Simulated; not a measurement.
LuBi

Input file:

```
crystal:
  lattice:
    - [4.4120859392, 0.0, 0.0]
    - [-2.2060429696, 3.820978507, 0.0]
    - [0.0, 0.0, 7.3584923382]
  atoms:
    - { symbol: Lu, position: [0.0, 0.0, 0.0] }
    - { symbol: Lu, position: [0.0, 0.0, 0.5] }
    - { symbol: Bi, position: [0.3333333333, 0.6666666667, 0.25] }
    - { symbol: Bi, position: [0.6666666667, 0.3333333333, 0.75] }
basis:
  ecutwfc: 500
  ecutrho_ratio: 4
kpoints:
  mp_grid: { grid: [8, 8, 6] }
hamiltonian:
  xc: r2scan
scf:
  occupations: { method: gaussian, width: 0.05 }
output:
  forces: true
  stress: true
  eigenvalues: true
  populations: true
  hubbard: { sites: [{ species: Lu, l: f }] }
  write_density: true
  write_potential: true
  elf: true
  volumetric_format: npy
```

Run with:

```sh
dft run input.yaml --threads 2 --pin off --max-ram 2662MiB --backend cpu --events-out ev --progress --plain --runs-dir out
```

Below, planes, directions and counts refer to the conventional cell (a = 4.41 Å, b = 4.41 Å, c = 7.36 Å, α = 90.00°, β = 90.00°, γ = 120.00°).

Space group P6₃/mmc; started from the NiAs prototype, which need not be the ambient phase.

The calculation used DFT r2SCAN, scalar-relativistic, plane waves, PAW.

What can the converged valence pseudo-density and electron localisation function tell about the bonding?

Lu–Bi (3.14 Å): ρ at the midpoint is about 0.23 e/Å³; the ELF peaks at about 0.60 in the valence shell of Bi, 1.4 Å from its nucleus, and is about 0.50 at the midpoint.

Does the calculation make it a metal, or give it a gap?

It has no gap at the Fermi level in this calculation.

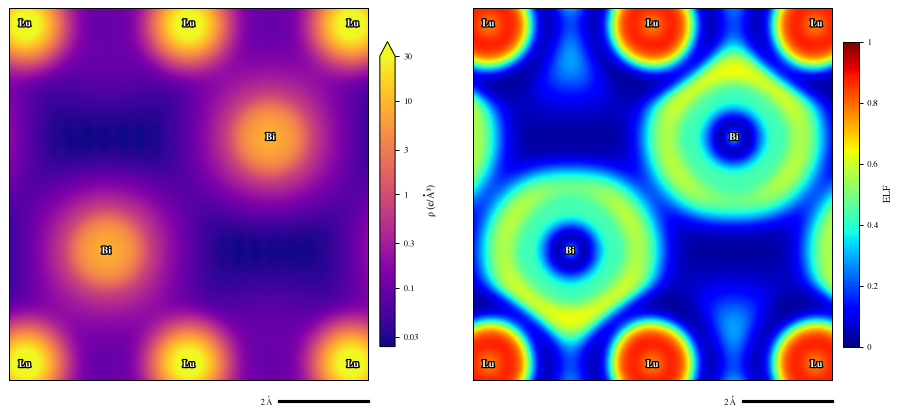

Computed valence pseudo-density and electron localisation function on the (110) plane of the conventional cell, in this order. 

In a PAW calculation such maps are meaningful between the atoms, not at the nuclei.

The r2SCAN single point behind this (4 atoms in its input) took 19 s of wall time on 2 threads of Arm Neoverse V2, with a peak memory of 0.82 GiB. The host was shared with other jobs. The program was a development build.
